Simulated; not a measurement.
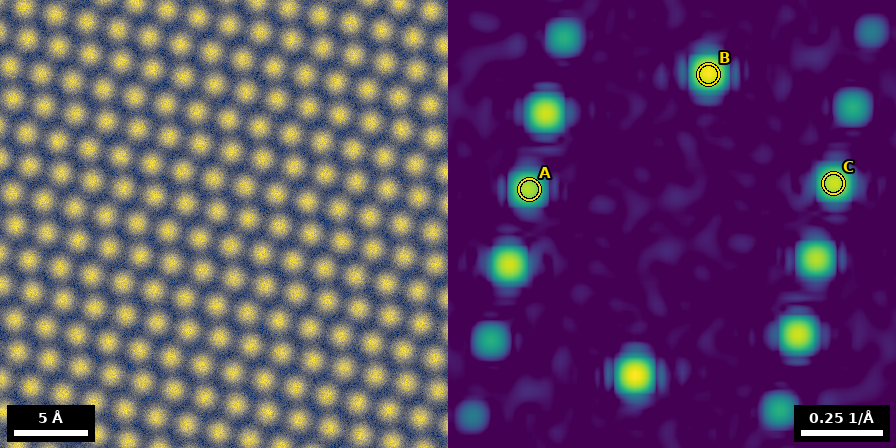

Dark-field STEM-like image of a crystal. The image is simulated as a sum over atoms of Z^1.7, blurred by a 1.30 Å probe (no channelling). The probe carries 25 % of its weight in a tail 2.5 times as wide. The display is stretched by a gamma of 0.65; percentages refer to the linear signal. Shot noise was added.

The right panel is the modulus of the image's Fourier transform on a logarithmic scale.

Which lattice spacings do the marked spots stand for, and what angle do A and B enclose?

Answer. A: 2.2 Å, B: 2.1 Å, C: 1.9 Å; A and B enclose about 90°.

The crystal is Cu (P6_3/mmc, No. 194) along [100]; the spots are (010), (0 0 -2) and (0 -1 -1). Model: the end point of a relaxation with the program, DFT, PAW plane waves, r2scan, spin-orbit; the starting structure was generated, so it need not be a known form of this composition.

The run behind this (2 atoms in its input) took 3.3 min of wall time on 2 threads of Arm Neoverse V1, with a peak memory of 0.52 GiB. The host was shared, so the time is rough. The program was a development build.
